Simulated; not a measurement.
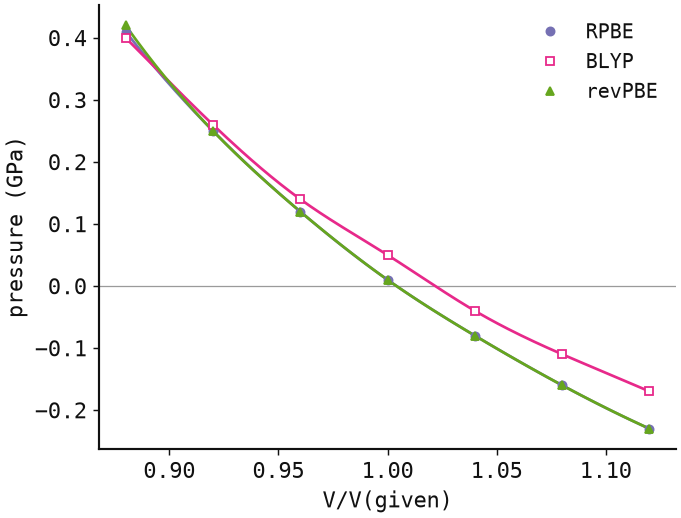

The picture above shows the pressure against V/V(given), with one curve for each functional, for Na (space group Fd-3m).

Method: plane-wave DFT, scalar-relativistic PAW made under PBE with cores redone for the functional, no dispersion; the given relaxed cell is scaled uniformly, energy at zero smearing counts from the unscaled cell, pressure at the given Fermi-Dirac smearing is positive in compression. All runs: no spin polarisation.

wave cutoff 420 eV; smearing width 0.1 eV; k mesh 8×8×8.

V(given) differs: RPBE 58.59 Å³/atom, BLYP 62.10 Å³/atom, revPBE 58.22 Å³/atom.

Tabulate the plotted points.

RPBE:
```
V/V(given)  pressure (GPa)
      0.88            0.41
      0.92            0.25
      0.96            0.12
      1.00            0.01
      1.04           -0.08
      1.08           -0.16
      1.12           -0.23
```

BLYP:
```
V/V(given)  pressure (GPa)
      0.88            0.40
      0.92            0.26
      0.96            0.14
      1.00            0.05
      1.04           -0.04
      1.08           -0.11
      1.12           -0.17
```

revPBE:
```
V/V(given)  pressure (GPa)
      0.88            0.42
      0.92            0.25
      0.96            0.12
      1.00            0.01
      1.04           -0.08
      1.08           -0.16
      1.12           -0.23
```

Timing: 21 timed runs behind this (inputs of 2 atoms) needed 0.8 to 2.6 s of wall time each (median 1.3 s), on 2 threads of Arm Neoverse V2 or Intel Xeon Platinum 8375C (Ice Lake), where recorded. Some hosts were shared, so the times are rough. The program was a development build.
